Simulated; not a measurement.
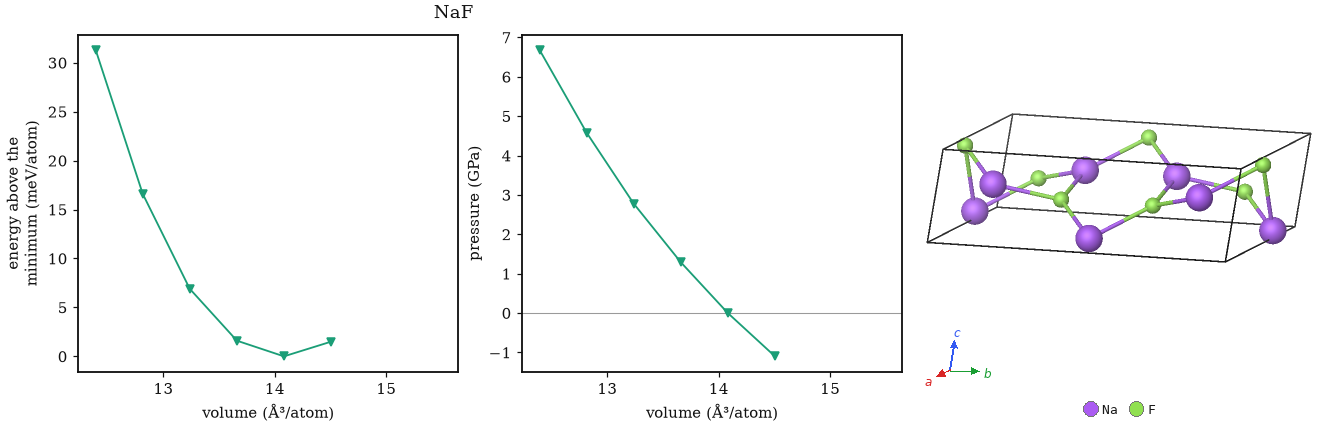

The picture above shows the energy above the minimum and pressure against volume for NaF, space group Cm (No. 8) (cell built by us, not taken from a database). The conventional cell is drawn beside the plot.

Starting cell:
```xyz
6
Lattice="3.1970 -4.9148 0.0000 3.1970 4.9148 0.0000 -1.4469 0.0000 2.6885" Properties=species:S:1:pos:R:3 pbc="T T T"
Na    3.5771    3.4033    1.0723
Na    2.9220    0.0000    2.4590
Na    3.5771   -3.4033    1.0723
F     1.3676   -3.4016    1.6145
F     2.0285    0.0000    0.2326
F     1.3676    3.4016    1.6145
```

Method: third-order Birch-Murnaghan fit to density functional energies at scaled volumes of the given relaxed cell, shape and atoms relaxed at each volume (as far as symmetry leaves them free); energies count from the fitted minimum; plane waves with PAW datasets, Γ-centred k mesh. Level: PBE, no spin polarisation.

wave cutoff 420 eV; k mesh 6×6×8; occupations Gaussian; smearing width 0.02 eV.

The points at volume 14.926 Å³/atom and 15.489 Å³/atom are left out of the plot. What values does the calculation give there?

| volume (Å³/atom) | energy above the minimum (meV/atom) | pressure (GPa) |
| --- | --- | --- |
| 14.926 | 5.6 | −2.01 |
| 15.489 | 14.5 | −3.02 |

Wall-clock times with 6 atoms in the input, where recorded: PBE cell relaxation, 21 s; PBE fixed-volume relaxation (7 runs), 26 to 39 s each. They ran on 4 threads of Arm Neoverse N1. The times give a sense of scale, and aren't a controlled comparison. The hosts were shared, so the times are rough. The program was a development build.
